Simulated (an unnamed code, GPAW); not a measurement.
# C/Co(0001) in an electric field

How does C/Co(0001) screen a perpendicular field?

Method: unnamed-code plane waves; slab in vacuum with a dipole correction, relaxation; PAW set soft_1, in the first sound run; inputs show where later runs differ, in GPAW 26.7.0 and the unnamed code.

### Step 1. Set-up

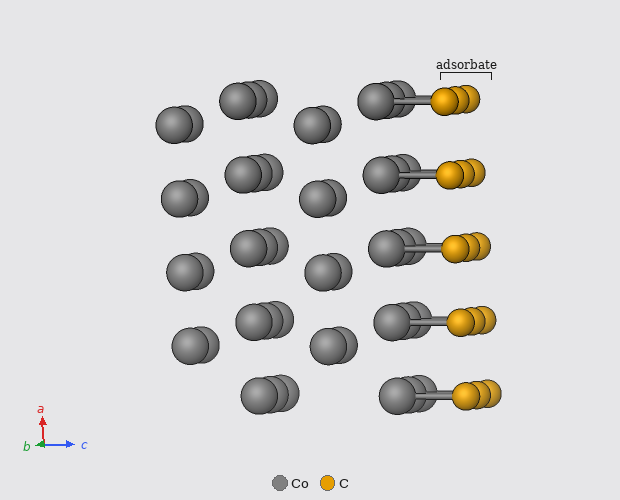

The starting structure, seen from the side, with the c axis across the page (cobalt grey, carbon orange). 4×2×1 cells are drawn. Some periodic images of atoms are drawn too.

The cell holds 5 atoms: 4 Co and 1 C. Cell: a = 2.510 Å, b = 2.510 Å, c = 26.127 Å, α = 90.0°, β = 90.0°, γ = 60.0°. Vacuum lies along c.

### Step 2. Relaxing the atoms

Forces are removed first; all later runs use this geometry. The lowest 2 atoms are held at bulk positions and keep their forces.

input.yaml

```yaml
crystal:
  lattice:
    - [2.51, 0.0, 0.0]
    - [1.255, 2.1737237635, 0.0]
    - [0.0, 0.0, 26.12683]
  atoms:
    - { symbol: Co, position: [0.6666666667, 0.6666666667, 0.344473478], spin: 1.7 }
    - { symbol: Co, position: [0.0, 0.0, 0.4223861065], spin: 1.7 }
    - { symbol: Co, position: [0.6666666667, 0.6666666667, 0.5002987351], spin: 1.7 }
    - { symbol: Co, position: [0.0, 0.0, 0.5782113636], spin: 1.7 }
    - { symbol: C, position: [0.0, 0.0, 0.655526522] }
magnetization:
  spin_polarized: true
kpoints:
  mp_grid: { grid: [14, 14, 1] }
hamiltonian:
  xc: pbe
  pseudopotentials: { kind: paw, paw: { folder: soft_1 } }
scf:
  occupations: { method: fermi_dirac, width: 0.1 }
efield:
  axis: 3
  dipole_correction: true
  ramp_width: 0.05
relax:
  f_tol: 0.02
  max_steps: 60
  constraints: [{ sites: [0, 1] }]
output:
  write_potential: true
  write_density: true
  volumetric_format: npy
```

Run with:

```
$ dft run input.yaml --threads 4 --pin off --max-ram 8192MiB --backend cpu --events-out ev --progress --plain --runs-dir out
```

Numbers of over 12 decimals in the logs are rounded to 6 here.

Output:

```text
Engine: dft, x86_64-unknown-linux-gnu
Pseudopotentials: kind: paw
Pseudopotential: Co, paw, valence charge 17, recommended cutoff 420 eV (normal), soft_1/Co.paw
Pseudopotential: C, paw, valence charge 4, recommended cutoff 420 eV (normal), soft_1/C.paw
Functional definition: PBE
  parameter kappa = 0.804
  parameter beta = 0.066725
  exchange = pbe_x(kappa = kappa, mu = beta*pi^2/3)
  correlation = pbe_c(beta = beta)
Crystal: 5 atoms, lattice volume = 142.549 Å³
Basis set: ecut = 420 eV, 2781 PW (Γ), exchange–correlation on 36×36×360 points (8 copies of the dense FFT grid, shifted against one another)
Bands: 48, of which v1, the nominal top of the filled ones, is band 36 counted from 1 (35 counted from 0)
Symmetry: 6 space group operations
k-points: 24 of 196 (time reversal used)
Non-local potential: Co, projectors of the file, l = 0: 3, l = 1: 2, l = 2: 3, l = 3: 1
Non-local potential: C, projectors of the file, l = 0: 2, l = 1: 2, l = 2: 1
PAW form: soft (Blöchl's): semilocal exchange-correlation on the pseudo side does not see the compensation charge
PAW one-centre angular grid: Co, 590 points (default); XC on 64 Gauss nodes
PAW one-centre angular grid: C, 110 points (default); XC on 64 Gauss nodes
Initial density: superposition of atomic densities (neutral atoms: chi_scale 0, normalization atom)
Starting moments: Σ|m| = 6.8 μB on 4 of 5 sites
Initial wavefunctions: pseudopotential atomic-orbital guess
Functional: x = pbe(κ = 0.804, μ = 0.219515), c = pbe(β = 0.066725)
SCF iter   1: F=—  HF=-20748.066367 eV  |F-HF|=—  |Δ(HF+E_count)|=         —  Δρ=3.57e-2 (↑1.48e-2 ↓3.57e-2)  dr2=6.62e0  dr2_m=4.28e-1  M=6.553 μB ∫|m|=6.899 μB  β_m=1.00  ethr=3.10e-3  p=-0.000 e·Å  D=-1.24e-7 V/Å  ΔV_dip=0.00 eV  dr2_dipole=2.82e-1  V_vac-E_F(+/−)=7.37/7.37 eV  ⟨swp⟩=11.2  Hψ=11781  notcnv=0  defer=16
Mixer restart at iter 1: flushing history
efield: sawtooth ramp at fractional position 0.9750 (placed from the atoms, in the widest stretch of the axis that holds none; the zero of the levels goes with the place), width 0.0500; the density the first Hamiltonian is built on has a dipole p = -0.000 e·Å; the dipole correction subtracts the counter field D = -1.24e-7 V/Å, which shifts the + side's vacuum level by +0.00 eV against the − side's; the planar-averaged density in the ramp window peaks in size at 2.8e-6 e/Å³
preconditioner: auto → LDOS  [metal: Δε(μ)=0.016 eV  Ē_g=6.810 eV  σ=0.100 eV  W_gap=0.04  n_scr=20 (ndim 8)  ℏωp=19.7 eV  f_vac=0.567  D(μ)=5.38/eV (n_scr^D=20)]
spin=Collinear: LDOS preconditioning applied to the charge; magnetization (m = ρ↑ − ρ↓) channel mixes plain (no charge-response kernel on spin).
SCF iter   2: F=—  HF=-20747.518854 eV  |F-HF|=—  |Δ(HF+E_count)|=   5.48e-1  Δρ=1.71e-2 (↑1.71e-2 ↓8.89e-3)  dr2=1.08e0  dr2_m=5.35e-2  M=6.498 μB ∫|m|=7.171 μB  β_m=0.34  ethr=3.10e-3  p=-0.012 e·Å  D=-1.47e-2 V/Å  ΔV_dip=0.38 eV  dr2_dipole=1.12e-2  V_vac-E_F(+/−)=7.08/6.70 eV  ⟨swp⟩=2.8  Hψ=4098  notcnv=0  defer=60
density mixer auto → msr1: a metal under ldos (density of states about μ 2.94 of a free-electron gas's, 20 screened modes)
SCF iter   3: F=—  HF=-20748.824678 eV  |F-HF|=—  |Δ(HF+E_count)|=    1.31e0  Δρ=7.87e-3 (↑7.87e-3 ↓5.80e-3)  dr2=2.14e-1  dr2_m=1.26e-2  M=6.447 μB ∫|m|=7.210 μB  β_m=0.49  ethr=1.50e-3  p=-0.024 e·Å  D=-3.00e-2 V/Å  ΔV_dip=0.78 eV  dr2_dipole=1.00e-3  V_vac-E_F(+/−)=6.93/6.15 eV  ⟨swp⟩=2.7  Hψ=3590  notcnv=0  defer=69
SCF iter   4: F=—  HF=-20749.930266 eV  |F-HF|=—  |Δ(HF+E_count)|=         —  Δρ=9.44e-3 (↑7.67e-3 ↓9.44e-3)  dr2=1.44e-1  dr2_m=7.40e-2  M=6.343 μB ∫|m|=7.202 μB  β_m=0.49  ethr=2.97e-4  p=-0.040 e·Å  D=-5.08e-2 V/Å  ΔV_dip=1.33 eV  dr2_dipole=4.37e-2  V_vac-E_F(+/−)=6.81/5.48 eV  ⟨swp⟩=3.0  Hψ=4057  notcnv=0  defer=75
SCF iter   5: F=—  HF=-20750.076115 eV  |F-HF|=—  |Δ(HF+E_count)|=         —  Δρ=5.68e-3 (↑3.76e-3 ↓5.68e-3)  dr2=4.05e-2  dr2_m=1.98e-2  M=6.281 μB ∫|m|=7.143 μB  β_m=0.49  ethr=1.99e-4  p=-0.046 e·Å  D=-5.86e-2 V/Å  ΔV_dip=1.53 eV  dr2_dipole=3.41e-3  V_vac-E_F(+/−)=6.82/5.29 eV  ⟨swp⟩=2.3  Hψ=3160  notcnv=0  defer=80
SCF iter   6: F=—  HF=-20750.116927 eV  |F-HF|=—  |Δ(HF+E_count)|=   4.08e-2  Δρ=3.11e-3 (↑2.20e-3 ↓3.11e-3)  dr2=1.22e-2  dr2_m=7.13e-3  M=6.249 μB ∫|m|=7.110 μB  β_m=0.74  ethr=5.62e-5  p=-0.050 e·Å  D=-6.29e-2 V/Å  ΔV_dip=1.64 eV  dr2_dipole=9.98e-4  V_vac-E_F(+/−)=6.82/5.18 eV  ⟨swp⟩=2.2  Hψ=3551  notcnv=0  defer=80
SCF iter   7: F=—  HF=-20750.130603 eV  |F-HF|=—  |Δ(HF+E_count)|=   1.37e-2  Δρ=1.15e-3 (↑7.94e-4 ↓1.15e-3)  dr2=3.56e-3  dr2_m=9.32e-5  M=6.208 μB ∫|m|=7.077 μB  β_m=0.66  ethr=1.69e-5  p=-0.054 e·Å  D=-6.83e-2 V/Å  ΔV_dip=1.78 eV  dr2_dipole=1.01e-4  V_vac-E_F(+/−)=6.79/5.01 eV  ⟨swp⟩=2.4  Hψ=4123  notcnv=0  defer=80
SCF iter   8: F=—  HF=-20750.129832 eV  |F-HF|=—  |Δ(HF+E_count)|=   7.71e-4  Δρ=5.32e-4 (↑5.32e-4 ↓3.20e-4)  dr2=6.81e-4  dr2_m=5.68e-5  M=6.204 μB ∫|m|=7.076 μB  β_m=0.59  ethr=4.95e-6  p=-0.054 e·Å  D=-6.86e-2 V/Å  ΔV_dip=1.79 eV  dr2_dipole=7.68e-6  V_vac-E_F(+/−)=6.79/4.99 eV  ⟨swp⟩=2.4  Hψ=4460  notcnv=0  defer=80
SCF iter   9: F=—  HF=-20750.129805 eV  |F-HF|=—  |Δ(HF+E_count)|=   2.69e-5  Δρ=2.34e-4 (↑1.50e-4 ↓2.34e-4)  dr2=1.03e-4  dr2_m=9.98e-6  M=6.205 μB ∫|m|=7.078 μB  β_m=0.72  ethr=9.45e-7  p=-0.054 e·Å  D=-6.86e-2 V/Å  ΔV_dip=1.79 eV  dr2_dipole=1.10e-6  V_vac-E_F(+/−)=6.78/4.98 eV  ⟨swp⟩=2.8  Hψ=3740  notcnv=0  defer=80
SCF iter  10: F=—  HF=-20750.129878 eV  |F-HF|=—  |Δ(HF+E_count)|=   7.32e-5  Δρ=1.44e-4 (↑1.24e-4 ↓1.44e-4)  dr2=7.25e-5  dr2_m=2.94e-6  M=6.205 μB ∫|m|=7.080 μB  β_m=0.59  ethr=1.43e-7  p=-0.054 e·Å  D=-6.84e-2 V/Å  ΔV_dip=1.79 eV  dr2_dipole=2.93e-6  V_vac-E_F(+/−)=6.77/4.98 eV  ⟨swp⟩=2.4  Hψ=4024  notcnv=0  defer=80
SCF iter  11: F=—  HF=-20750.129865 eV  |F-HF|=—  |Δ(HF+E_count)|=   1.34e-5  Δρ=4.19e-5 (↑2.95e-5 ↓4.19e-5)  dr2=2.37e-6  dr2_m=1.27e-6  M=6.206 μB ∫|m|=7.081 μB  β_m=0.60  ethr=1.01e-7  p=-0.054 e·Å  D=-6.84e-2 V/Å  ΔV_dip=1.79 eV  dr2_dipole=3.05e-8  V_vac-E_F(+/−)=6.77/4.98 eV  ⟨swp⟩=2.0  Hψ=3251  notcnv=0  defer=80
SCF iter  12: F=-20750.129861 eV  HF=-20750.129865 eV  |F-HF|=4.14e-6  |Δ(HF+E_count)|=   5.35e-7  Δρ=2.59e-5 (↑7.76e-6 ↓2.59e-5)  dr2=4.11e-6  dr2_m=1.90e-7  M=6.206 μB ∫|m|=7.081 μB  ethr=3.30e-9  p=-0.054 e·Å  D=-6.84e-2 V/Å  ΔV_dip=1.79 eV  dr2_dipole=5.03e-7  V_vac-E_F(+/−)=6.77/4.98 eV  ⟨swp⟩=9.6  Hψ=19488  notcnv=0
SCF 1 converged in 12 iterations: F = -20750.129861 eV  dr2 = 4.11e-6
[...]
SCF iter  10: F=-20750.706941 eV  HF=-20750.706972 eV  |F-HF|=3.12e-5  |Δ(HF+E_count)|=   7.79e-7  Δρ=5.51e-5 (↑4.35e-5 ↓5.51e-5)  dr2=2.68e-5  dr2_m=1.66e-7  M=5.427 μB ∫|m|=6.132 μB  ethr=7.72e-9  p=-0.054 e·Å  D=-6.89e-2 V/Å  ΔV_dip=1.80 eV  dr2_dipole=5.59e-6  V_vac-E_F(+/−)=6.78/4.98 eV  ⟨swp⟩=10.3  Hψ=19424  notcnv=0
SCF 3 converged in 10 iterations: F = -20750.706941 eV  dr2 = 2.68e-5
relax step   3: F+E_penalty+E_count = -20750.70694110 eV  Δ(F+E_penalty+E_count) = -3.438e-1 eV  max|allowed force component| = 1.400e0 eV/Å  Δτ_max = 0.1982 Å  (10 SCF iters, dr2 threshold 1.00e-4 eV, accepted)
[...]
relax step   4: F+E_penalty+E_count = -20750.75198864 eV  Δ(F+E_penalty+E_count) = -4.505e-2 eV  max|allowed force component| = 3.246e-1 eV/Å  Δτ_max = 0.0633 Å  (8 SCF iters, dr2 threshold 1.00e-4 eV, accepted)
[...]
relax step   5: F+E_penalty+E_count = -20750.75478979 eV  Δ(F+E_penalty+E_count) = -2.801e-3 eV  max|allowed force component| = 4.137e-3 eV/Å  Δτ_max = 0.0190 Å  (7 SCF iters, dr2 threshold 6.58e-6 eV, accepted)
iter 1 solved again at ethr=3.23e-10 eV; its pass at ethr=3.10e-3 eV (dr2=2.32e-7 eV) is discarded
SCF iter   1: F=—  HF=-20750.754794 eV  |F-HF|=—  |Δ(HF+E_count)|=         —  Δρ=1.12e-5 (↑8.01e-6 ↓1.12e-5)  dr2=2.32e-7  dr2_m=8.90e-8  M=5.554 μB ∫|m|=6.265 μB  β_m=1.00  ethr=3.23e-10  p=-0.056 e·Å  D=-7.16e-2 V/Å  ΔV_dip=1.87 eV  dr2_dipole=2.11e-8  V_vac-E_F(+/−)=6.84/4.97 eV  ⟨swp⟩=1.1  Hψ=5768  notcnv=0  defer=108
efield: sawtooth ramp at fractional position 0.9750 (handed on by an earlier solve), width 0.0500; the density the first Hamiltonian is built on has a dipole p = -0.056 e·Å; the dipole correction subtracts the counter field D = -7.16e-2 V/Å, which shifts the + side's vacuum level by +1.87 eV against the − side's; the planar-averaged density in the ramp window peaks in size at 3.2e-6 e/Å³
preconditioner: auto → LDOS  [metal: Δε(μ)=0.009 eV  Ē_g=7.028 eV  σ=0.100 eV  W_gap=0.02  n_scr=14 (ndim 8)  ℏωp=19.7 eV  f_vac=0.585  D(μ)=5.19/eV (n_scr^D=20)]
spin=Collinear: LDOS preconditioning applied to the charge; magnetization (m = ρ↑ − ρ↓) channel mixes plain (no charge-response kernel on spin).
SCF iter   2: F=—  HF=-20750.754794 eV  |F-HF|=—  |Δ(HF+E_count)|=   3.57e-7  Δρ=4.23e-6 (↑3.97e-6 ↓4.23e-6)  dr2=1.93e-7  dr2_m=1.36e-8  M=5.554 μB ∫|m|=6.265 μB  β_m=0.40  ethr=3.22e-10  p=-0.056 e·Å  D=-7.16e-2 V/Å  ΔV_dip=1.87 eV  dr2_dipole=5.54e-8  V_vac-E_F(+/−)=6.84/4.97 eV  ⟨swp⟩=2.2  Hψ=3232  notcnv=0  defer=108
density mixer auto → msr1: a metal under ldos (density of states about μ 2.62 of a free-electron gas's, 20 screened modes)
SCF iter   3: F=—  HF=-20750.754794 eV  |F-HF|=—  |Δ(HF+E_count)|=   2.79e-7  Δρ=4.57e-6 (↑4.57e-6 ↓4.06e-6)  dr2=1.11e-7  dr2_m=2.07e-8  M=5.554 μB ∫|m|=6.265 μB  β_m=0.70  ethr=2.69e-10  p=-0.056 e·Å  D=-7.16e-2 V/Å  ΔV_dip=1.87 eV  dr2_dipole=3.38e-8  V_vac-E_F(+/−)=6.84/4.97 eV  ⟨swp⟩=1.4  Hψ=2373  notcnv=0  defer=108
SCF iter   4: F=—  HF=-20750.754795 eV  |F-HF|=—  |Δ(HF+E_count)|=   3.45e-7  Δρ=3.81e-6 (↑2.83e-6 ↓3.81e-6)  dr2=2.56e-8  dr2_m=8.98e-9  M=5.553 μB ∫|m|=6.265 μB  β_m=0.72  ethr=1.55e-10  p=-0.056 e·Å  D=-7.16e-2 V/Å  ΔV_dip=1.87 eV  dr2_dipole=4.91e-9  V_vac-E_F(+/−)=6.84/4.97 eV  ⟨swp⟩=2.1  Hψ=3412  notcnv=0  defer=108
SCF iter   5: F=-20750.754795 eV  HF=-20750.754795 eV  |F-HF|=3.63e-8  |Δ(HF+E_count)|=   5.84e-9  Δρ=2.54e-6 (↑2.01e-6 ↓2.54e-6)  dr2=5.01e-8  dr2_m=1.40e-9  M=5.553 μB ∫|m|=6.264 μB  ethr=3.56e-11  p=-0.056 e·Å  D=-7.16e-2 V/Å  ΔV_dip=1.87 eV  dr2_dipole=4.53e-9  V_vac-E_F(+/−)=6.84/4.97 eV  ⟨swp⟩=7.4  Hψ=16431  notcnv=0
SCF 6 converged in 5 iterations: F = -20750.754795 eV  dr2 = 5.01e-8
relax step   6: F+E_penalty+E_count = -20750.75479466 eV  Δ(F+E_penalty+E_count) = -4.869e-6 eV  max|allowed force component| = 3.572e-3 eV/Å  Δτ_max = 0.0000 Å  (5 SCF iters, accepted)
NSCF: frozen V_eff on 24 k-points
the band table was solved once a step of the walk had ended and its energy, with any forces and stress, was formed, with the checks that follow a solve (13595 applications of the Hamiltonian). They found nothing against the state; the energy, forces and stress were not computed again (output.eigenvalues in the input reference)
WARN: The output density's exchange-correlation potential varies sharply where the density is thin. Do not read a vacuum level from v_tot or v_xc, or from such a field of the output density. On a cell that repeats whose density bears no net charge and no dipole along the vacuum's axis use v_es (v_loc + v_h of the components); under efield.dipole_correction with no amplitude use v_es + v_field, which holds any externa [...]
SCF converged after 5 iterations
Magnetization: 5.5534 μB (38.7767 up, 33.2233 down)
Absolute magnetization: 6.2703 μB (∫|ρ↑−ρ↓|, with the PAW one-centre terms)
Spin contamination: 0.1535 ħ² per cell (⟨S²⟩ above its minimum at these occupations)
Per-site moments (μB) at R_I (Å): [(1.806344, 1.030734), (1.734821, 1.014555), (1.681293, 1.014555), (0.580667, 0.676518), (-0.044493, 0.676518)]
Free energy (F): -20750.754795 eV
Harris-Foulkes:  -20750.754795 eV  (|F-HF|=3.63e-8)
Internal energy: -20750.584827 eV  (E = F + TS)
E sigma→0 (E₀):  -20750.669811 eV
Entropy (-TS):   -0.169968 eV (-33.994 meV/atom)
Fermi energy:    2.407522 eV
Dipole field:    D = -0.071459 V/Å  (p = -0.056294 e·Å, saw-weighted, corrected)
Work function:   Φ+ = 6.8426 eV   Φ− = 4.9756 eV
Levels:          The Fermi level and band energies are counted from a zero that moves with the ramp; work functions are not
--- Per-component energies (eV) ---
  E_band       = -2096.448871
  E_kinetic    = 1240.761320
  E_local      = -179156.349755  (includes V_loc(G=0)·N_el)
  E_nonlocal   = 1766.785069
  E_hartree    = 88404.685396
  E_xc         = -411.035490
  E_vxc        = -526.076721  (∫ρ·V_xc dr)
  E_paw        = -6386.868096  (= ΣΔE_a)
  E_vpaw       = -2227.115055  (= ΣTr[D̂ρ^β])
  E_aug_tail   = -0.000050  (compensation charges beyond the density's cutoff)
  E_efield     = 0.002011  (sawtooth field / dipole correction)
  E_vefield    = -3.847589  (∫n·V_field dr)
  E_ewald      = 73791.434767
  E_smearing   = -0.169968  (= −TS)
  E_closure    = 0.000000  (closes the sum)
  Σ components = -20750.754795   (vs F -20750.754795, Δ=0.00e0)
--- Forces (eV/Å), atoms counted from 1 ---
  atom   1  Co     0.00000000     0.00000000     0.35887927
  atom   2  Co    -0.00000000     0.00000000    -0.36231506
  atom   3  Co     0.00000000    -0.00000000    -0.00033079
  atom   4  Co     0.00000000     0.00000000     0.00022883
  atom   5  C     -0.00000000    -0.00000000     0.00357176
  max |Σ_I F_I| component: 3.40e-5 eV/Å
--- Band table (eV; the first three rows and the last of 48) ---
  k-point 0 ↑: bands = [... 32 lower, 0.6662, 0.6662, 0.9533, 1.0248, 1.0248, 1.2761, 1.2761, 1.4752, ... 8 higher]
  k-point 1 ↑: bands = [... 32 lower, 0.5620, 0.6604, 0.6941, 0.9316, 1.0030, 1.1936, 1.2719, 1.4895, ... 8 higher]
  k-point 2 ↑: bands = [... 32 lower, 0.4536, 0.5024, 0.7509, 0.7663, 0.9599, 1.2625, 1.2761, 1.5230, ... 8 higher]
  k-point 23 ↓: bands = [... 32 lower, 2.2358, 2.8073, 3.0025, 3.1810, 3.3464, 3.4169, 3.6046, 5.7295, ... 8 higher]
--- Relaxed structure (6 steps of the walk, 6 accepted, 0 SCFs on fresh bases) ---
  F+E_penalty+E_count = -20750.75479466 eV   max|allowed force component| = 3.572e-3 eV/Å
  atoms:
    - { symbol: Co, position: [0.666667, 0.666667, 0.344473478] }
    - { symbol: Co, position: [0, 0, 0.422386] }
    - { symbol: Co, position: [0.666667, 0.666667, 0.498448] }
    - { symbol: Co, position: [2.112343066043986e-18, 0, 0.579794] }
    - { symbol: C, position: [-1.729378697790536e-17, 0, 0.642567] }
```

The job ended after 49 s (4 threads of Intel Xeon Platinum 8488C (Sapphire Rapids), shared host; peak memory 0.62 GiB; 3 min of CPU time).

Relaxation path:

| step | energy less that of the first step (eV) | largest force component (eV/Å) |
| --- | --- | --- |
| 1 | 0.0000 | 2.0920 |
| 2 | -0.2333 | 2.0714 |
| 3 | -0.5771 | 1.4002 |
| 4 | -0.6221 | 0.3246 |
| 5 | -0.6249 | 0.0041 |
| 6 | -0.6249 | 0.0036 |

Forces are held to the 6 operations that the run works with; a distortion that breaks them can't arise in this run.

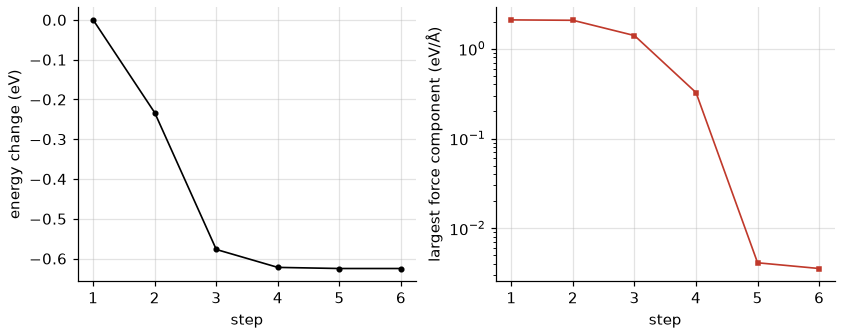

Energy and largest force along the relaxation.

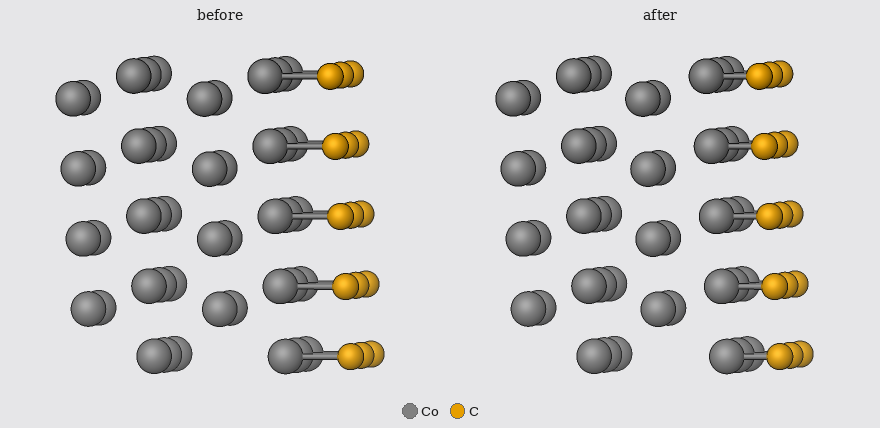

Before and after, at one scale.

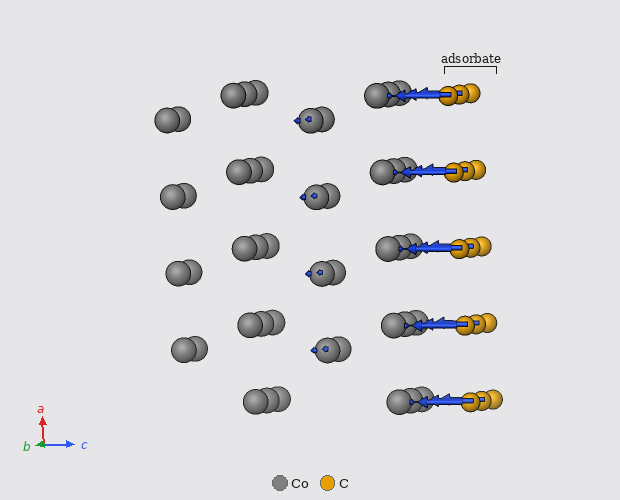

Displacements in the relaxation, exaggerated; the longest in the cell stands for 0.34 Å. 4×2×1 cells are drawn. Some periodic images of atoms are drawn too.

The atoms that moved most (Å):

| atom | dx | dy | dz | length |
| --- | --- | --- | --- | --- |
| C5 | 0.000 | 0.000 | -0.339 | 0.339 |
| Co3 | 0.000 | 0.000 | -0.048 | 0.048 |
| Co4 | 0.000 | 0.000 | 0.041 | 0.041 |

Final coordinates:

```xyz
5
Lattice="2.5100 0.0000 0.0000 1.2550 2.1737 0.0000 0.0000 0.0000 26.1268" Properties=species:S:1:pos:R:3
Co    2.5100    1.4491    9.0000
Co    0.0000    0.0000   11.0356
Co    2.5100    1.4491   13.0229
Co    0.0000    0.0000   15.1482
C     0.0000    0.0000   16.7882
```

Numbers from this step:

| Quantity | Value |
| --- | --- |
| free energy | -20750.7548 eV |
| smearing term TS | 0.1700 eV |
| magnetization | 5.553 μB |
| absolute magnetization | 6.270 μB |
| site moments | 1.806, 1.735, 1.681, 0.5807, -0.04449 μB |
| symmetry operations | 6 |
| upper work function | 6.843 eV |
| lower work function | 4.976 eV |
| dipole along the normal | -0.05629 e·Å |
| dipole field | -0.07146 V/Å |
| vacuum level above | 9.250 eV |
| vacuum level below | 7.383 eV |

(Continued in part 2 of 3.)

[Logs are printed without paths, hosts, clocks, repeated set-up lines and the standing remarks that a program may print on its own settings, such as how far it seeks lower states.]

[Hosts, paths, dates, database ids (printed as entryN), source tags and the programs' standing remarks are cut or masked in the printed files.]
